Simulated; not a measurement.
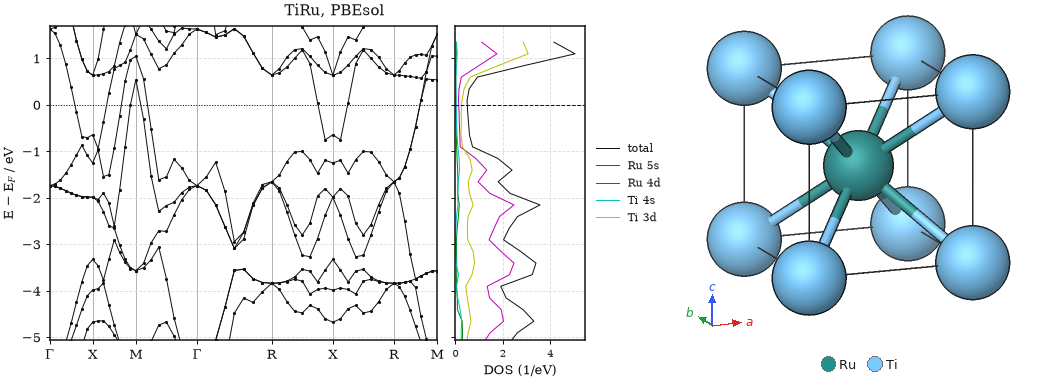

Band structure and density of states of TiRu, space group Pm-3m, 2 atoms in the cell, a structure borrowed from another compound, beside the structure. Level of theory: DFT with PBEsol, PAW plane waves, no spin polarisation, 11×11×11 k mesh, 420 eV cutoff. Energies are counted from the Fermi level. The path runs straight from each named point to the next. The partial curves are projected on Löwdin-orthogonalised atomic shells.

A metal: 3 bands cross the Fermi level along this path. Bands cross the Fermi level on Γ–X, X–M, M–Γ, R–X, X–R and R–M, and not on Γ–R. At X the nearest levels lie 0.64 eV below and 0.64 eV above the Fermi level. The density of states at the Fermi level is about 0.5 per eV and cell (mean within 0.25 eV), or 0.25 per atom.

The structure was built from a prototype or by substitution, so it need not be a known phase. The cell is at 20 GPa in this functional.

Cost: the run behind this (2 atoms in its input) took 11 s of wall time on one thread (processor not recorded). The program was a development build.
